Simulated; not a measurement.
# GaCo: what the fields show

Input file:

```
crystal:
  lattice:
    - [2.7681197333, 0.0, 0.0]
    - [-1.3840598666, 2.3972620097, 0.0]
    - [0.0, 0.0, 3.8043302421]
  atoms:
    - { symbol: Ga, position: [0.0, 0.0, 0.0] }
    - { symbol: Co, position: [0.6666666667, 0.3333333333, 0.5], spin: 0.84 }
basis:
  ecutwfc: 420
kpoints:
  mp_grid: { grid: [24, 24, 14] }
hamiltonian:
  xc: pbe
scf:
  occupations: { method: gaussian, width: 0.1 }
output:
  forces: true
  stress: true
  eigenvalues: true
  populations: true
  write_density: true
  write_potential: true
  elf: true
  volumetric_format: npy
magnetization:
  spin_polarized: true
relax:
  adjacent_minimum: "off"
  f_tol: 0.01
  max_steps: 80
  cell: { stress_tol: 0.05 }
```

Run with:

```sh
dft run input.yaml --threads 1 --pin off --max-ram 2560MiB --backend cpu --events-out ev --progress --plain --runs-dir out
```

Below, planes, directions and counts refer to the conventional cell (a = 2.78 Å, b = 2.78 Å, c = 3.79 Å, α = 90.00°, β = 90.00°, γ = 120.00°).

The fields are those of the relaxed geometry.

Space group P-6m2; started from the tungsten carbide_187 prototype, which need not be the ambient phase; spin-polarised.

The calculation used DFT PBE, scalar-relativistic, plane waves, PAW.

Core electrons are frozen (PAW), and the valence fields are smoothed inside the atomic spheres.

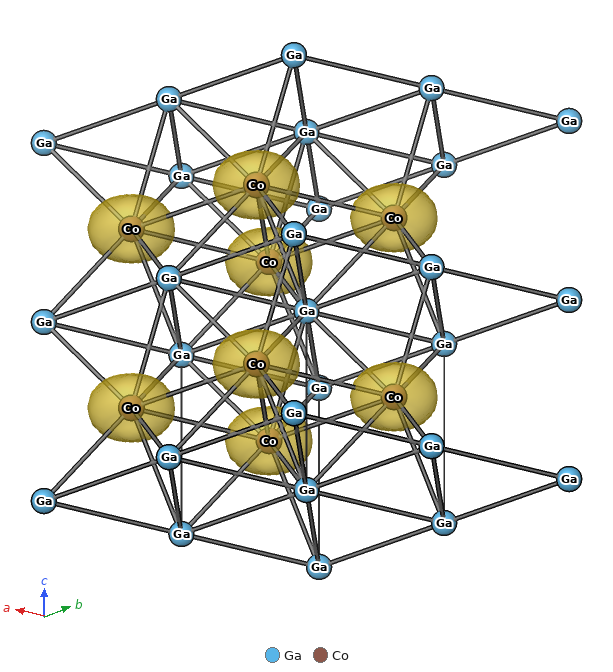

Figure 1. Isosurface of the magnetisation density (up minus down) at +0.1 e/Å³ (yellow), seen at an oblique angle. Sticks mark near contacts.

Describe the spin distribution.

Answer. The spin density sits on Co: +0.8 μB in one cell of 2 atoms: parallel moments, as they must be, since the calculation's own cell holds one magnetic site. The cell of the calculation (2 atoms) carries 0.7 μB of net spin moment.

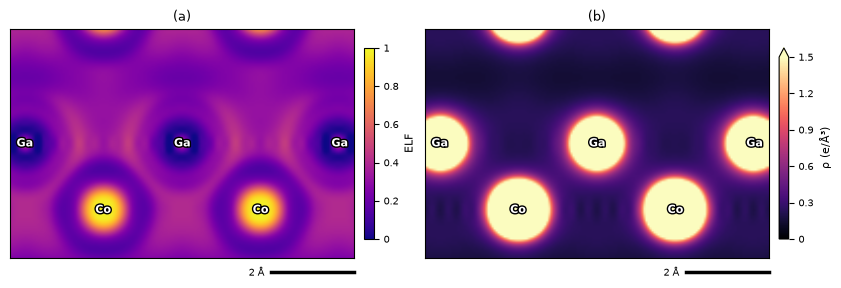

Figure 2. (a) electron localisation function; (b) valence charge density (pseudo) on the (110) plane of the conventional cell.

Read the bonding off the picture.

Answer.
- Atoms in the plane: Ga and Co.
- Ga–Co (2.48 Å): ρ at the midpoint is about 0.35 e/Å³; the ELF is about 0.35 at the midpoint.
- Between the atoms the lowest density in this plane is 0.15 e/Å³.
- The features right at Ga and Co lie inside the PAW spheres, where the map follows smoothed inner orbitals and isn't to be read closely.

Metal or insulator at this level of theory?

Answer. It has no gap at the Fermi level at this level of theory.

Time and hardware: the PBE cell relaxation behind this (2 atoms in its input) took 2.6 min of wall time on one thread of Intel Xeon 6975P-C (Granite Rapids), with a peak memory of 0.83 GiB. The host was shared, so the time is rough. The program was a development build.
